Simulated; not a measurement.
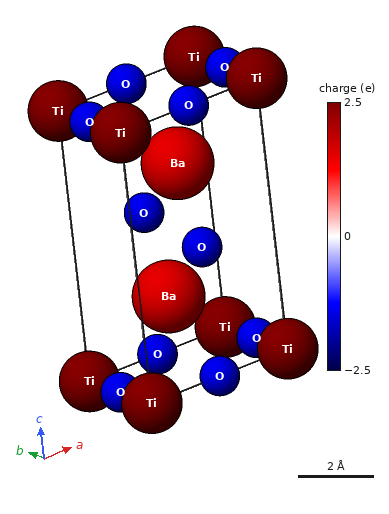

View slightly off an axis, drawn as a spheres-only model. The frame is the simulation cell; atoms at its boundary are shown with their periodic copies. The atoms of this Ba$_{2}$TiO$_{4}$ cell are coloured by their Bader charge.

The calculation used DFT, PAW plane waves, r2SCAN+U, with a basis cut at 500 eV, 5×5×5 k-mesh, Methfessel-Paxton smearing of 0.2 eV, U_eff = 6.42 eV on Ti d, collinear spins. The pressure of the cell is -11 GPa.

Q: What charges do the elements carry?

A: Most positive: Ti; most negative: O. Charges: about Ba +1.5 e; Ti +2.5 e; O -1.4 e.

The geometry is that of a generated cell, made by putting these elements into a known structure type (the compound may or may not exist in this form), without relaxation. The program was used for an electronic-structure calculation on it.

At this level of theory the cell isn't at rest (stretched, at -11 GPa and forces up to 3.0 eV/Å), so its distances can differ from those at equilibrium, the more so the softer the solid.

Cost: the run behind this (7 atoms in its input) took 93 s of wall time on one thread (processor not recorded). The program was a development build.
